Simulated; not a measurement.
System: PaAs₂, space group P4/nmm (No. 129) (cell built by us, not taken from a database).

Input file:
```
crystal:
  lattice:
    - [3.9715363338, 0.0, 0.0]
    - [0.0, 3.9715363338, 0.0]
    - [0.0, 0.0, 8.0110351938]
  atoms:
    - { symbol: Pa, position: [0.5, 0.0, 0.2810867683], spin: 0.05 }
    - { symbol: Pa, position: [0.0, 0.5, 0.7189132317], spin: 0.05 }
    - { symbol: As, position: [0.5, 0.0, 0.6425607157] }
    - { symbol: As, position: [0.0, 0.5, 0.3574392843] }
    - { symbol: As, position: [0.0, 0.0, 0.0] }
    - { symbol: As, position: [0.5, 0.5, 0.0] }
basis:
  ecutwfc: 420
  ecutrho_ratio: 4
kpoints:
  mp_grid: { grid: [8, 8, 4] }
hamiltonian:
  xc: pbesol
scf:
  occupations: { method: gaussian, width: 0.15 }
  lower_state_search: "off"
output: {}
magnetization:
  spin_polarized: true
phonons:
  method: fd
  supercell: [2, 2, 1]
  qpath:
    path:
      - [[0.0, 0.0, 0.0], [0.0, 0.5, 0.0], [0.5, 0.5, 0.0], [0.0, 0.0, 0.0], [0.0, 0.0, 0.5], [0.0, 0.5, 0.5], [0.5, 0.5, 0.5], [0.0, 0.0, 0.5]]
      - [[0.0, 0.5, 0.0], [0.0, 0.5, 0.5]]
      - [[0.5, 0.5, 0.0], [0.5, 0.5, 0.5]]
    npoints: 6
  temperatures: { t_min: 0, t_max: 1000, t_step: 100 }
checkpoint:
  read: start.run
  write: ck
  compress: false
  write_wavefunctions: false
  write_every: 100000
```

Launched with:
```bash
dft run input.yaml --threads 4 --pin off --max-ram 8192MiB --backend cpu --events-out ev --progress --plain --runs-dir out
```

Calculation: plane-wave density functional theory, PAW datasets, Gaussian smearing 0.15 eV: harmonic lattice thermodynamics at fixed volume from displacements in the supercell given; kB is Boltzmann's constant. Level: PBEsol, collinear spin, no spin-orbit coupling. The state reached is without moments.

PAW set soft_2; wave cutoff 420 eV; symmetry use detected; k mesh of unit cell 8×8×4; supercell (2, 2, 1).

Predict the phonon free energy and phonon entropy against temperature. The temperature takes the values 100, 200, 300, 400, 500, 600, 700, 800, 900, 1000 K.

The phonon free energy falls from 21 meV/atom at temperature 100 K to −430 meV/atom at 1000 K. The phonon entropy rises from 1.584 kB/atom at temperature 100 K to 8.006 kB/atom at 1000 K. The zero point phonon energy is 26 meV/atom.

```
temperature (K)  phonon free energy (meV/atom)  phonon entropy (kB/atom)
            100                             21                     1.584
            200                             -1                     3.308
            300                            -34                     4.451
            400                            -76                     5.287
            500                           -125                     5.944
            600                           -179                     6.484
            700                           -236                     6.942
            800                           -298                     7.340
            900                           -363                     7.692
           1000                           -430                     8.006
```

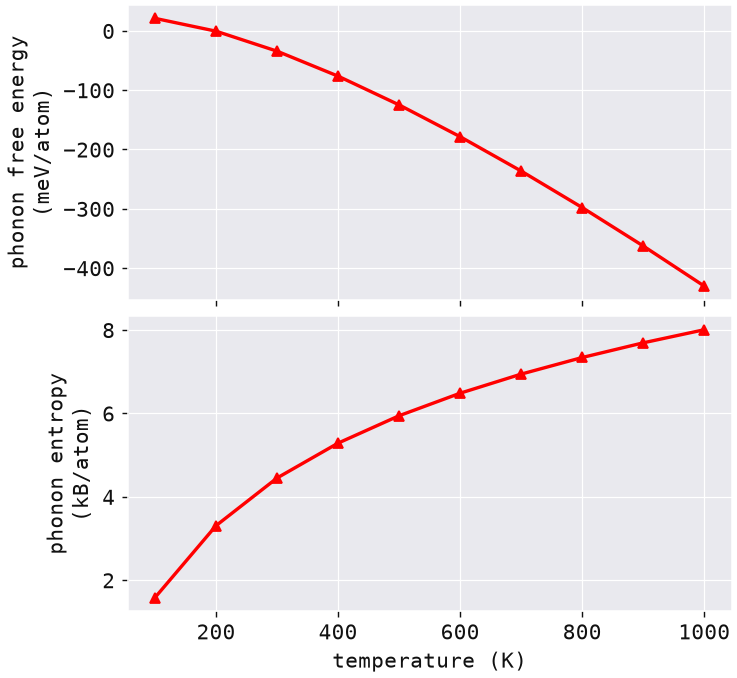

Note: a known weakness of the program can leave such a cell on a higher state; a metal or a gap under 0.1 eV, low and unstable modes depend on mesh and smearing.

Cost: a run of the PBEsol phonon calculation behind this needed 11 min on 4 threads of Arm Neoverse V1, with a peak memory of 6.6 GiB. The host was shared with other jobs. The program was a development build.
